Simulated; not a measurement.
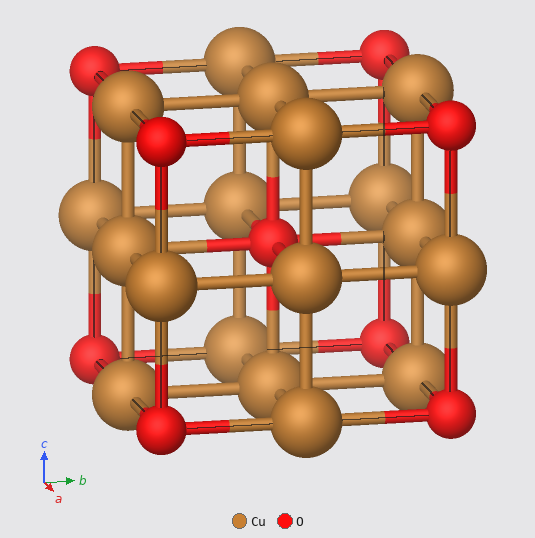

Ball-and-stick drawing of the structure, looking slightly off an axis. The parallelepiped is the conventional unit cell. Cell: a = 4.63 Å, b = 4.63 Å, c = 4.63 Å, α = 90.00°, β = 90.00°, γ = 90.00°.

Its origin is a random cell made by a generator, so it need not be a real form of the compound. Earlier steps of the study, as a rule a relaxation of our own, may have changed the cell and positions, so they can lie some per cent off the listed ones. The program was used for an electronic-structure calculation on it.

Q: What structure is drawn here?

A: Composition: Cu3O. The symmetry is that of Im-3m (No. 229), on a body-centred cubic lattice. With Z = 2, the cell contains 6 Cu, 2 O. Cu sits among four Cu and two O in an octahedral arrangement (about 2.3 Å to Cu, 2.3 Å to O). Each O is bonded to six Cu in an octahedral arrangement at about 2.3 Å. The bonds build a three-dimensional framework.

The calculation: DFT PBE, scalar-relativistic, plane waves, PAW, with a 420 eV plane-wave basis, k-points about 0.14 Å⁻¹ apart, Gaussian smearing of 0.1 eV, no spin polarisation.

Q: What is the electronic character?

A: No gap: in this calculation bands cross the Fermi level.

Q: State the Bader charges by element.

A: Cu +0.31 e; O -0.93 e.

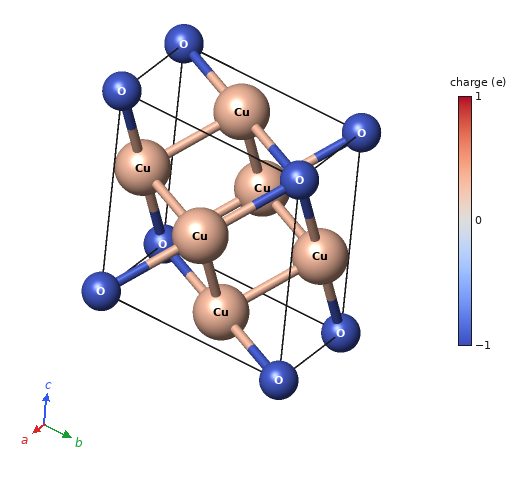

The atoms coloured by those charges. The run's cell of 4 atoms is drawn, so axes and origin can differ from the first picture.

Q: Do the forces and the stress vanish for this geometry?

A: Yes. All forces vanish to within 0.01 eV/Å. The pressure is 0.0 GPa, close to zero.

Timing: a run of the PBE single point behind this (4 atoms in its input) took 59 s (wall time) on one thread of Arm Neoverse V2, with a peak memory of 0.46 GiB. Command: `dft run input.yaml --threads 1 --pin off --max-ram 2560MiB --backend cpu --events-out ev --progress --plain --runs-dir out`. The host was shared, so the time is rough. The program was a development build.
